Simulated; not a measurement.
Geometry relaxation, with input and output: B₁₆N₁₆F (part 1 of 3)

The run: geometry relaxation of B₁₆N₁₆F (slab, 33 atoms in the cell). Method and program: DFT PBE-D3(BJ), scalar-relativistic, plane waves, PAW, spin-polarised.

It belongs to a series of runs on one base structure; here: end point A relaxed.

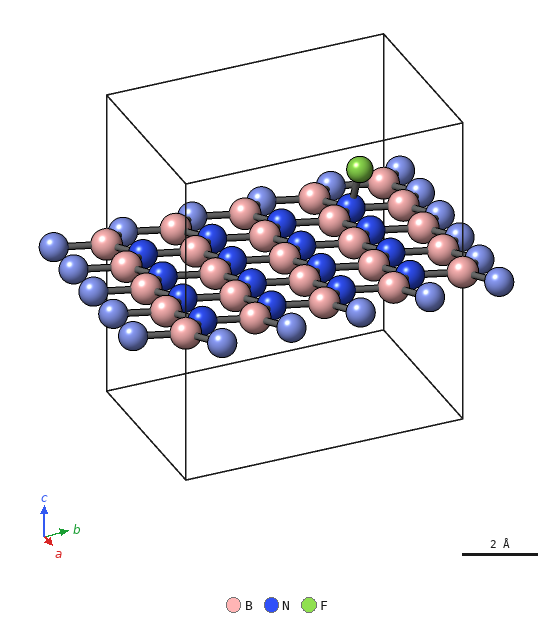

Figure 1. The input geometry (ball-and-stick view of the cell of the calculation, with the vacuum cut short, seen slightly off an axis; neighbours outside the cell are drawn fainter). Near neighbours in the crystal (not all of them lie inside the picture): B has 3 N at 1.45 Å; N has 3 B at 1.45 Å; N has 3 B at 1.45 Å and 1 F at 1.30 Å; F has 1 N at 1.30 Å.

## Results in brief

```csv
quantity,value
outcome,converged
electrons treated,135
free energy,−9487.2561 eV
Fermi energy,−3.371 eV
gap on the k-point mesh,0.29 eV
net moment of the cell,1.00 μB
integrated absolute moment,1.24 μB
final volume,1047.56 Å³
largest force (length of the vector) at the end,0.028 eV/Å
hardware,"2 threads of Arm Neoverse N1, 16 GiB of memory available, shared host"
wall time,5.9 min (CPU time 12 min)
peak memory,1.2 GiB
```

## Remarks

The program warns: the exchange-correlation potential is rough where the density is thin. The k-point mesh may be coarse for a cell of this size, so the results may not be converged.

## The input
```yaml
crystal:
  lattice:
    - [10.04, 0.0, 0.0]
    - [-5.02, 8.694895, 0.0]
    - [0.0, 0.0, 12.0]
  atoms:
    - { symbol: B, position: [0.0, 0.0, 0.0833333] }
    - { symbol: "N", position: [0.1666667, 0.0833333, 0.0833333] }
    - { symbol: B, position: [0.0, 0.25, 0.0833333] }
    - { symbol: "N", position: [0.1666667, 0.3333333, 0.0833333] }
    - { symbol: B, position: [0.0, 0.5, 0.0833333] }
    - { symbol: "N", position: [0.1666667, 0.5833333, 0.0833333] }
    - { symbol: B, position: [0.0, 0.75, 0.0833333] }
    - { symbol: "N", position: [0.1666667, 0.8333333, 0.0833333] }
    - { symbol: B, position: [0.25, 0.0, 0.0833333] }
    - { symbol: "N", position: [0.4166667, 0.0833333, 0.0833333] }
    - { symbol: B, position: [0.25, 0.25, 0.0833333] }
    - { symbol: "N", position: [0.4166667, 0.3333333, 0.0833333] }
    - { symbol: B, position: [0.25, 0.5, 0.0833333] }
    - { symbol: "N", position: [0.4166667, 0.5833333, 0.0833333] }
    - { symbol: B, position: [0.25, 0.75, 0.0833333] }
    - { symbol: "N", position: [0.4166667, 0.8333333, 0.0833333] }
    - { symbol: B, position: [0.5, 0.0, 0.0833333] }
    - { symbol: "N", position: [0.6666667, 0.0833333, 0.0833333] }
    - { symbol: B, position: [0.5, 0.25, 0.0833333] }
    - { symbol: "N", position: [0.6666667, 0.3333333, 0.0833333] }
    - { symbol: B, position: [0.5, 0.5, 0.0833333] }
    - { symbol: "N", position: [0.6666667, 0.5833333, 0.0833333] }
    - { symbol: B, position: [0.5, 0.75, 0.0833333] }
    - { symbol: "N", position: [0.6666667, 0.8333333, 0.0833333] }
    - { symbol: B, position: [0.75, 0.0, 0.0833333] }
    - { symbol: "N", position: [0.9166667, 0.0833333, 0.0833333] }
    - { symbol: B, position: [0.75, 0.25, 0.0833333] }
    - { symbol: "N", position: [0.9166667, 0.3333333, 0.0833333] }
    - { symbol: B, position: [0.75, 0.5, 0.0833333] }
    - { symbol: "N", position: [0.9166667, 0.5833333, 0.0833333] }
    - { symbol: B, position: [0.75, 0.75, 0.0833333] }
    - { symbol: "N", position: [0.9166667, 0.8333333, 0.0833333] }
    - { symbol: F, position: [0.2262429, 0.8496167, 0.1825], spin: 1.0 }
magnetization:
  spin_polarized: true
basis:
  ecutwfc: 420.0
kpoints:
  mp_grid: { grid: [1, 1, 1] }
hamiltonian:
  xc: pbe
  dispersion: d3bj
scf:
  occupations: { method: gaussian, width: 0.02 }
  lower_state_search: "off"
relax:
  f_tol: 0.03
  max_steps: 60
  adjacent_minimum: "off"
output:
  write_density: true
  write_potential: true
  elf: true
  volumetric_format: npy
```

Command:
```bash
dft run input.yaml --threads 2 --pin off --max-ram 5120MiB --backend cpu --events-out ev --progress --plain --runs-dir out
```

## Output
```
Engine: dft, aarch64-unknown-linux-gnu
Pseudopotentials: kind: paw
Pseudopotential: B, paw, valence charge 3, recommended cutoff 420 eV (normal), B.paw
Pseudopotential: N, paw, valence charge 5, recommended cutoff 420 eV (normal), N.paw
Pseudopotential: F, paw, valence charge 7, recommended cutoff 420 eV (normal), F.paw
Functional definition: PBE
  parameter kappa = 0.804
  parameter beta = 0.06672455060314922
  exchange = pbe_x(kappa = kappa, mu = beta*pi^2/3)
  correlation = pbe_c(beta = beta)
Crystal: 33 atoms, lattice volume = 1047.561 Å³
Basis set: ecut = 420 eV, 20465 PW (Γ), exchange–correlation on 144×144×162 points (8 copies of the dense FFT grid, shifted against one another)
Bands: 101, of which v1, the nominal top of the filled ones, is band 68 counted from 1 (67 counted from 0)
Symmetry: 1 space group operations
Space group: P1 (ITA 1), of the structure as read, at distance tolerance 1.0e-4 Å
Magnetic group: BNS 1.1 (UNI 1), of the structure as read, at distance tolerance 1.0e-4 Å
k-points: 1
Non-local potential: B, projectors of the file, l = 0: 2, l = 1: 2, l = 2: 1
Non-local potential: N, projectors of the file, l = 0: 2, l = 1: 2, l = 2: 1
Non-local potential: F, projectors of the file, l = 0: 2, l = 1: 2, l = 2: 1
PAW form: soft (Blöchl's): semilocal exchange-correlation on the pseudo side does not see the compensation charge
PAW one-centre angular grid: B, 110 points (default); XC on 64 Gauss nodes
PAW one-centre angular grid: N, 110 points (default); XC on 64 Gauss nodes
PAW one-centre angular grid: F, 110 points (default); XC on 64 Gauss nodes
Initial density: superposition of atomic densities (neutral atoms: chi_scale 0, normalization atom)
Starting moments: Σ|m| = 1 μB on 1 of 33 sites
Initial wavefunctions: pseudopotential atomic-orbital guess
Functional: x = pbe(κ = 0.804, μ = 0.2195149727645171), c = pbe(β = 0.06672455060314922)
SCF iter   1: F=—  HF=-9510.049003 eV  |F-HF|=—  |Δ(HF+E_count)|=         —  Δρ=4.50e-2 (↑4.44e-2 ↓4.50e-2)  dr2=8.27e1  dr2_m=6.88e-1  M=1.000 μB ∫|m|=1.046 μB  β_m=0.30  ethr=3.10e-3  ⟨swp⟩=9.0  Hψ=1120  notcnv=0  defer=12
preconditioner: auto → Resta (q_TF=auto, 1.939 Å⁻¹)  ε∞=1.6  [insulator: Δε(μ)=0.294 eV  Ē_g=15.582 eV  σ=0.020 eV  W_gap=1.00  n_scr=120 (ndim 8)  ℏωp=12.5 eV  f_vac=0.636  D(μ)=0.00/eV (n_scr^D=0)  ε∞_Penn≈1.6  vacuum switching on, ρ_ref=1.8e-2 e/Å³]
spin=Collinear: Resta preconditioning applied to the charge; magnetization (m = ρ↑ − ρ↓) channel mixes plain (no charge-response kernel on spin).
SCF iter   2: F=—  HF=-9487.314427 eV  |F-HF|=—  |Δ(HF+E_count)|=    2.27e1  Δρ=2.26e-2 (↑2.11e-2 ↓2.26e-2)  dr2=1.75e1  dr2_m=3.78e-1  M=1.000 μB ∫|m|=1.050 μB  β_m=0.30  ethr=3.10e-3  ⟨swp⟩=4.0  Hψ=521  notcnv=0  defer=56
SCF iter   3: F=—  HF=-9481.726400 eV  |F-HF|=—  |Δ(HF+E_count)|=    5.59e0  Δρ=1.21e-2 (↑1.14e-2 ↓1.21e-2)  dr2=2.90e0  dr2_m=2.14e-1  M=1.000 μB ∫|m|=1.061 μB  β_m=0.30  ethr=3.10e-3  ⟨swp⟩=3.0  Hψ=386  notcnv=0  defer=54
SCF iter   4: F=—  HF=-9480.845580 eV  |F-HF|=—  |Δ(HF+E_count)|=   8.81e-1  Δρ=4.22e-3 (↑4.22e-3 ↓3.80e-3)  dr2=7.08e-2  dr2_m=1.20e-1  M=1.000 μB ∫|m|=1.067 μB  β_m=0.30  ethr=2.15e-3  ⟨swp⟩=4.0  Hψ=456  notcnv=0  defer=58
SCF iter   5: F=—  HF=-9480.885958 eV  |F-HF|=—  |Δ(HF+E_count)|=   4.04e-2  Δρ=2.89e-3 (↑2.89e-3 ↓2.77e-3)  dr2=2.44e-2  dr2_m=6.51e-2  M=1.000 μB ∫|m|=1.079 μB  β_m=0.30  ethr=5.24e-5  ⟨swp⟩=3.5  Hψ=282  notcnv=0  defer=58
SCF iter   6: F=—  HF=-9480.905868 eV  |F-HF|=—  |Δ(HF+E_count)|=   1.99e-2  Δρ=1.94e-3 (↑1.94e-3 ↓1.93e-3)  dr2=1.32e-3  dr2_m=3.56e-2  M=1.000 μB ∫|m|=1.087 μB  β_m=0.30  ethr=1.81e-5  ⟨swp⟩=2.5  Hψ=270  notcnv=0  defer=58
SCF iter   7: F=—  HF=-9480.914800 eV  |F-HF|=—  |Δ(HF+E_count)|=   8.93e-3  Δρ=1.44e-3 (↑1.44e-3 ↓1.44e-3)  dr2=1.18e-4  dr2_m=1.99e-2  M=1.000 μB ∫|m|=1.094 μB  β_m=0.30  ethr=9.76e-7  ⟨swp⟩=2.0  Hψ=340  notcnv=0  defer=58
Mixer restart at iter 7: flushing history
spin-set hold released at iteration 7 (site moments contracting): the magnetisation degrees of freedom join the quasi-Newton model from the next iteration; the mixer history was flushed
SCF iter   8: F=—  HF=-9480.919109 eV  |F-HF|=—  |Δ(HF+E_count)|=   4.31e-3  Δρ=1.08e-3 (↑1.07e-3 ↓1.08e-3)  dr2=6.23e-5  dr2_m=1.11e-2  M=1.000 μB ∫|m|=1.099 μB  β_m=0.65  ethr=8.71e-8  ⟨swp⟩=3.0  Hψ=372  notcnv=0  defer=58
SCF iter   9: F=—  HF=-9480.925003 eV  |F-HF|=—  |Δ(HF+E_count)|=   5.89e-3  Δρ=7.09e-5 (↑7.09e-5 ↓5.52e-5)  dr2=3.14e-5  dr2_m=2.97e-5  M=1.000 μB ∫|m|=1.119 μB  β_m=0.70  ethr=4.62e-8  ⟨swp⟩=4.0  Hψ=514  notcnv=0  defer=58
iter 10 did not close the SCF: its close was put off for a magnetic moment that had not settled (scf_convergence_deferred on its scf_iter line)
SCF iter  10: F=-9480.925014 eV  HF=-9480.925027 eV  |F-HF|=1.27e-5  |Δ(HF+E_count)|=   2.43e-5  Δρ=4.11e-5 (↑3.01e-5 ↓4.11e-5)  dr2=2.11e-5  dr2_m=8.12e-6  M=1.000 μB ∫|m|=1.120 μB  β_m=0.69  ethr=1.67e-8  ⟨swp⟩=11.5  Hψ=1714  notcnv=0
iter 11 did not close the SCF: its close was put off for a magnetic moment that had not settled (scf_convergence_deferred on its scf_iter line)
SCF iter  11: F=-9480.925028 eV  HF=-9480.925028 eV  |F-HF|=3.69e-7  |Δ(HF+E_count)|=   4.42e-7  Δρ=1.27e-5 (↑1.27e-5 ↓1.03e-5)  dr2=6.28e-7  dr2_m=1.15e-6  M=1.000 μB ∫|m|=1.121 μB  β_m=0.78  ethr=1.56e-8  ⟨swp⟩=9.5  Hψ=1487  notcnv=0
SCF iter  12: F=-9480.925028 eV  HF=-9480.925029 eV  |F-HF|=3.94e-7  |Δ(HF+E_count)|=   1.17e-6  Δρ=4.61e-6 (↑4.61e-6 ↓4.32e-6)  dr2=5.33e-7  dr2_m=9.35e-8  M=1.000 μB ∫|m|=1.122 μB  ethr=4.65e-10  ⟨swp⟩=6.5  Hψ=1264  notcnv=0
SCF 1 converged in 12 iterations: F = -9480.925028 eV  dr2 = 5.33e-7
  greatest PAW one-centre occupation: 0.955 electrons in one spin orbital (limit 2), on the F atom at site 32 (counted from 0), in its partial waves of l = 0
relax step   1: F+E_penalty+E_count = -9480.92502834 eV  Δ(F+E_penalty+E_count) = +0.000e0 eV  max|allowed force component| = 1.833e1 eV/Å  Δτ_max = 0.0000 Å  (12 SCF iters, dr2 threshold 2.25e-5 eV, accepted)
Initial density: handed on by an earlier stage of this run
Starting moments: Σ|m| = 1 μB on 1 of 33 sites; this step starts from the density that it was given
Initial wavefunctions: those handed on with the density
iter 1 solved again at ethr=4.50e-4 eV; its pass at ethr=3.10e-3 eV (dr2=6.07e-1 eV) is discarded
SCF iter   1: F=—  HF=-9483.846501 eV  |F-HF|=—  |Δ(HF+E_count)|=         —  Δρ=9.06e-3 (↑6.09e-3 ↓9.06e-3)  dr2=5.99e-1  dr2_m=3.38e-1  M=1.000 μB ∫|m|=1.127 μB  β_m=0.30  ethr=4.50e-4  ⟨swp⟩=1.0  Hψ=893  notcnv=0  defer=56
preconditioner: auto → Resta (q_TF=auto, 1.939 Å⁻¹)  ε∞=1.9  [insulator: Δε(μ)=0.610 eV  Ē_g=14.295 eV  σ=0.020 eV  W_gap=1.00  n_scr=120 (ndim 8)  ℏωp=13.2 eV  f_vac=0.676  D(μ)=0.00/eV (n_scr^D=0)  ε∞_Penn≈1.9  vacuum switching on, ρ_ref=1.5e-2 e/Å³]
spin=Collinear: Resta preconditioning applied to the charge; magnetization (m = ρ↑ − ρ↓) channel mixes plain (no charge-response kernel on spin).
SCF iter   2: F=—  HF=-9483.812818 eV  |F-HF|=—  |Δ(HF+E_count)|=   3.37e-2  Δρ=6.57e-3 (↑3.45e-3 ↓6.57e-3)  dr2=1.36e-1  dr2_m=1.63e-1  M=1.000 μB ∫|m|=1.118 μB  β_m=0.47  ethr=4.44e-4  ⟨swp⟩=2.5  Hψ=289  notcnv=0  defer=56
SCF iter   3: F=—  HF=-9483.871313 eV  |F-HF|=—  |Δ(HF+E_count)|=   5.85e-2  Δρ=2.14e-3 (↑1.92e-3 ↓2.14e-3)  dr2=3.32e-2  dr2_m=2.77e-2  M=1.000 μB ∫|m|=1.100 μB  β_m=0.49  ethr=1.01e-4  ⟨swp⟩=3.0  Hψ=381  notcnv=0  defer=58
SCF iter   4: F=—  HF=-9483.881810 eV  |F-HF|=—  |Δ(HF+E_count)|=   1.05e-2  Δρ=4.57e-4 (↑4.57e-4 ↓3.22e-4)  dr2=1.13e-3  dr2_m=1.01e-3  M=1.000 μB ∫|m|=1.090 μB  β_m=0.59  ethr=2.46e-5  ⟨swp⟩=2.5  Hψ=291  notcnv=0  defer=58
[...]
  greatest PAW one-centre occupation: 0.951 electrons in one spin orbital (limit 2), on the F atom at site 32 (counted from 0), in its partial waves of l = 0
relax step   2: F+E_penalty+E_count = -9483.88228530 eV  Δ(F+E_penalty+E_count) = -2.957e0 eV  max|allowed force component| = 1.153e1 eV/Å  Δτ_max = 0.1946 Å  (8 SCF iters, dr2 threshold 1.00e-4 eV, accepted)
preconditioner: auto → Resta (q_TF=auto, 1.939 Å⁻¹)  ε∞=1.9  [insulator: Δε(μ)=0.928 eV  Ē_g=14.297 eV  σ=0.020 eV  W_gap=1.00  n_scr=120 (ndim 8)  ℏωp=13.3 eV  f_vac=0.675  D(μ)=0.00/eV (n_scr^D=0)  ε∞_Penn≈1.9  vacuum switching on, ρ_ref=1.5e-2 e/Å³]
spin=Collinear: Resta preconditioning applied to the charge; magnetization (m = ρ↑ − ρ↓) channel mixes plain (no charge-response kernel on spin).
  greatest PAW one-centre occupation: 0.943 electrons in one spin orbital (limit 2), on the F atom at site 32 (counted from 0), in its partial waves of l = 0
relax step   3: F+E_penalty+E_count = -9486.06125668 eV  Δ(F+E_penalty+E_count) = -2.179e0 eV  max|allowed force component| = 3.901e0 eV/Å  Δτ_max = 0.1996 Å  (8 SCF iters, dr2 threshold 1.00e-4 eV, accepted)
preconditioner: auto → Resta (q_TF=auto, 1.939 Å⁻¹)  ε∞=1.9  [insulator: Δε(μ)=1.112 eV  Ē_g=14.241 eV  σ=0.020 eV  W_gap=1.00  n_scr=120 (ndim 8)  ℏωp=13.3 eV  f_vac=0.674  D(μ)=0.00/eV (n_scr^D=0)  ε∞_Penn≈1.9  vacuum switching on, ρ_ref=1.5e-2 e/Å³]
spin=Collinear: Resta preconditioning applied to the charge; magnetization (m = ρ↑ − ρ↓) channel mixes plain (no charge-response kernel on spin).
  greatest PAW one-centre occupation: 0.939 electrons in one spin orbital (limit 2), on the F atom at site 32 (counted from 0), in its partial waves of l = 0
relax step   4: F+E_penalty+E_count = -9486.59629784 eV  Δ(F+E_penalty+E_count) = -5.350e-1 eV  max|allowed force component| = 7.022e-1 eV/Å  Δτ_max = 0.1968 Å  (7 SCF iters, dr2 threshold 1.00e-4 eV, accepted)
preconditioner: auto → Resta (q_TF=auto, 1.939 Å⁻¹)  ε∞=1.9  [insulator: Δε(μ)=0.961 eV  Ē_g=14.250 eV  σ=0.020 eV  W_gap=1.00  n_scr=120 (ndim 8)  ℏωp=13.3 eV  f_vac=0.674  D(μ)=0.00/eV (n_scr^D=0)  ε∞_Penn≈1.9  vacuum switching on, ρ_ref=1.5e-2 e/Å³]
spin=Collinear: Resta preconditioning applied to the charge; magnetization (m = ρ↑ − ρ↓) channel mixes plain (no charge-response kernel on spin).
  greatest PAW one-centre occupation: 0.937 electrons in one spin orbital (limit 2), on the F atom at site 32 (counted from 0), in its partial waves of l = 0
relax step   5: F+E_penalty+E_count = -9486.70591326 eV  Δ(F+E_penalty+E_count) = -1.096e-1 eV  max|allowed force component| = 2.945e-1 eV/Å  Δτ_max = 0.2000 Å  (8 SCF iters, dr2 threshold 3.08e-5 eV, accepted)
preconditioner: auto → Resta (q_TF=auto, 1.939 Å⁻¹)  ε∞=1.9  [insulator: Δε(μ)=0.743 eV  Ē_g=14.253 eV  σ=0.020 eV  W_gap=1.00  n_scr=120 (ndim 8)  ℏωp=13.3 eV  f_vac=0.673  D(μ)=0.00/eV (n_scr^D=0)  ε∞_Penn≈1.9  vacuum switching on, ρ_ref=1.5e-2 e/Å³]
spin=Collinear: Resta preconditioning applied to the charge; magnetization (m = ρ↑ − ρ↓) channel mixes plain (no charge-response kernel on spin).
```
